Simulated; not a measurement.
**ZnO: density, localisation and related maps**

Input file:

```
crystal:
  lattice:
    - [0.0, 2.344685642, 2.1649221133]
    - [2.344685642, 0.0, 2.1649221133]
    - [2.344685642, 2.344685642, 0.0]
  atoms:
    - { symbol: Zn, position: [0.0, 0.0, 0.0] }
    - { symbol: O, position: [0.25, 0.25, 0.25] }
kpoints:
  mp_grid: { grid: [6, 6, 6] }
  band_path:
    path:
      - [0.0, 0.0, 0.0]
      - [-0.5, -0.5, 0.0]
      - [-0.375, -0.375, 0.25]
      - [-0.375, 0.0, 0.375]
      - [0.0, 0.0, 0.5]
      - [-0.5, -0.25, 0.25]
    npoints: 1
hamiltonian:
  xc: hse06
scf:
  occupations: { method: fixed }
  n_extra_bands: 4
output:
  forces: true
  stress: true
  eigenvalues: true
  write_density: true
  write_potential: true
  elf: true
  volumetric_format: npy
```

Run with:

```sh
dft run input.yaml --threads 2 --pin off --max-ram 2211MiB --backend cpu --events-out ev --progress --plain --runs-dir out
```

Below, planes, directions and counts refer to the conventional cell (a = 3.32 Å, b = 3.32 Å, c = 4.33 Å, α = 90.00°, β = 90.00°, γ = 90.00°).

Space group I-4m2; started from the zincblende prototype, which need not be the ambient phase; changed on purpose from its base cell (epitaxial xy strain +3.0%).

The calculation used an electronic-structure code, DFT, HSE06, plane waves, PAW.

Core electrons are frozen (PAW), and the valence fields are smoothed inside the atomic spheres.

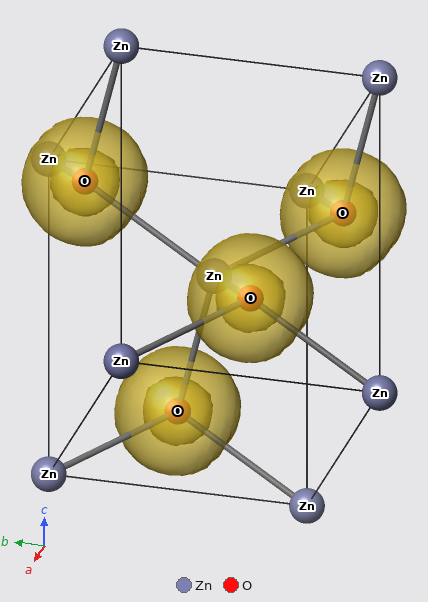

Figure 1. Isosurface of the electron localisation function at 0.75 (yellow), seen at an oblique angle. Core shells and regions of very low density are left out. Sticks mark near contacts.

Describe the localisation domains.

Answer. The surface consists of two regions wrapped around O (the valence shell of each), counted in one cell of 4 atoms. Regions shared between cells count once. Along the contacts the grid gives the following. Zn–O (1.98 Å): the ELF peaks at about 0.85 in the valence shell of O, 0.6 Å from its nucleus, and is about 0.25 at the midpoint: no localised pair shows between them.

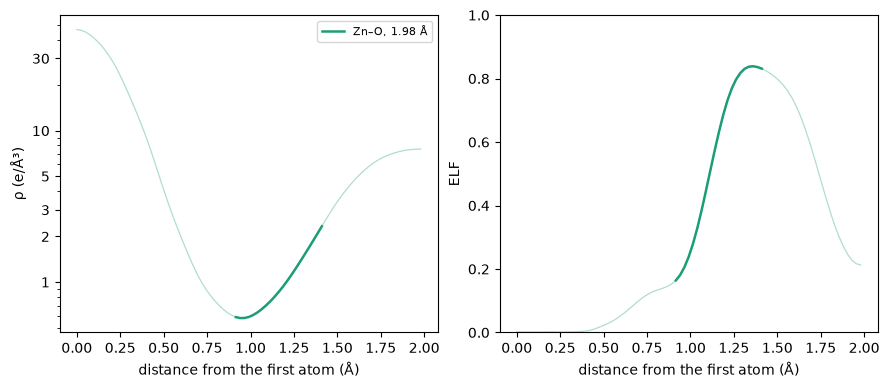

Figure 2. Valence charge density (pseudo) and electron localisation function along straight lines between neighbouring atoms. Thin, pale parts lie inside the atomic spheres.

What can be read from the curves?

Answer. Zn–O (1.98 Å): ρ is about 0.59 e/Å³ halfway; the ELF peaks at about 0.85 in the valence shell of O, 0.6 Å from its nucleus, and is about 0.25 at the midpoint; no shared electron pair shows on this line.

Does the calculation make it a metal, or give it a gap?

Answer. It is gapped, with a Kohn–Sham gap of 2.3 eV at the computed k-points, an upper bound to the gap of this method.

Timing: the HSE06 single point behind this (2 atoms in its input) took 29 s (wall time) on 2 threads of Arm Neoverse V1. The host was shared, so the time is rough. The program was a development build.
